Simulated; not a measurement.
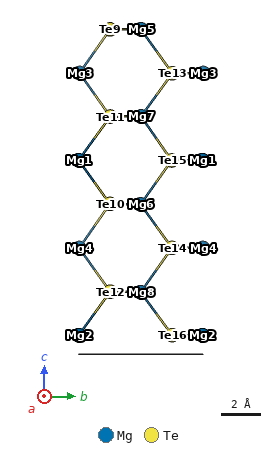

This is the input geometry for a relaxation of a slab of composition Mg8Te8. The picture is a ball-and-stick view of the 2 × 1 repeat of the cell, outlined in the plane, without the vacuum (origin shifted), seen along the a axis.

All numbers below come from DFT, PBEsol, PAW, plane waves.

The input:
```yaml
crystal:
  lattice:
    - [3.219405, -3.219405, 0.000000]
    - [0.000000, 0.000000, 6.438809]
    - [-20.460304, -20.460304, 0.000000]
  atoms:
    - { symbol: Mg, position: [0.996934, 0.995993, 0.539760] }
    - { symbol: Mg, position: [0.996969, 0.996707, 0.224938] }
    - { symbol: Mg, position: [0.005811, 0.003584, 0.696470] }
    - { symbol: Mg, position: [0.010146, 0.000735, 0.381679] }
    - { symbol: Mg, position: [0.495463, 0.499400, 0.775138] }
    - { symbol: Mg, position: [0.499490, 0.496745, 0.460311] }
    - { symbol: Mg, position: [0.503825, 0.500912, 0.618472] }
    - { symbol: Mg, position: [0.500401, 0.497675, 0.302277] }
    - { symbol: Te, position: [0.992936, 0.250825, 0.775042] }
    - { symbol: Te, position: [0.999891, 0.248488, 0.461094] }
    - { symbol: Te, position: [0.002848, 0.251847, 0.618253] }
    - { symbol: Te, position: [0.002666, 0.251618, 0.303222] }
    - { symbol: Te, position: [0.507293, 0.753625, 0.696065] }
    - { symbol: Te, position: [0.495065, 0.750443, 0.382001] }
    - { symbol: Te, position: [0.498111, 0.747807, 0.539220] }
    - { symbol: Te, position: [0.498410, 0.752142, 0.224978] }
kpoints:
  mp_grid: { grid: [6, 4, 1] }
hamiltonian:
  xc: pbesol
scf:
  occupations: { method: fermi_dirac, width: 0.01 }
relax:
  f_tol: 0.03
  max_steps: 80
  escape_saddle: false
  adjacent_minimum: "off"
output:
  forces: true
  eigenvalues: true
  populations: true
```

Run as
```bash
dft run in.yaml --threads 8 --pin off --max-ram 118750MiB --runs-dir r --events-out ev --progress --plain --backend cuda --devices 0, --max-vram 170GiB
```

### What does the optimiser find from here?

Over 4 geometry steps the energy falls by 0.724 eV per cell of the calculation. The largest force component goes from 0.6 to 0.028 eV/Å. The largest move relative to the structure's centre is that of Mg5, 0.69 Å at 36° to the normal (−c side). Largest moves by element: Mg 0.69 Å, Te 0.23 Å. The lattice vectors keep their values. Among the contacts that change: Mg5–Te13 2.814 → 2.745 Å, Mg5–Te9 2.792 → 2.725 Å, Mg4–Te14 2.733 → 2.799 Å, Mg2–Te12 2.797 → 2.745 Å. Bond angles that change, for instance: Mg2–Te16–Mg8 109.5° → 90.2°, Mg3–Te9–Mg5 108.2° → 90.2°, Mg2–Te12–Mg4 108.6° → 94.4°.

History of the run:

```tsv
step	E − E(0), meV/atom	largest force component, eV/Å
0	0.00	0.6049
1	-26.43	0.3035
2	-39.41	0.1832
3	-44.45	0.0669
4	-45.22	0.0281
```

The structure at the end:

```
Mg Te
1.0
     3.21941   -3.21941    0.00000
     0.00000    0.00000    6.43881
   -20.46030  -20.46030    0.00000
Mg Te
8 8
Direct
  0.00054 0.01278 0.54044
  0.00019 0.93656 0.24406
  0.00048 0.01563 0.70064
  0.99990 0.01160 0.38347
  0.50014 0.43695 0.75580
  0.50063 0.51248 0.45944
  0.50068 0.51192 0.61636
  0.50035 0.51533 0.29926
  0.00032 0.23669 0.78219
  0.00060 0.26275 0.46169
  0.00066 0.25987 0.61980
  0.00028 0.26346 0.30497
  0.50042 0.76378 0.69489
  0.50033 0.75953 0.38008
  0.50056 0.76303 0.53812
  0.50018 0.73618 0.21769
```

After the run, drawn alike:

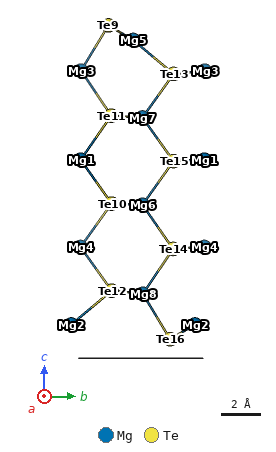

The PBEsol relaxation behind this (16 atoms in its input) took 5.1 s of wall time on one NVIDIA GB200 GPU, with 8 threads of Arm Neoverse V2. The host was shared, and the program was a development build.
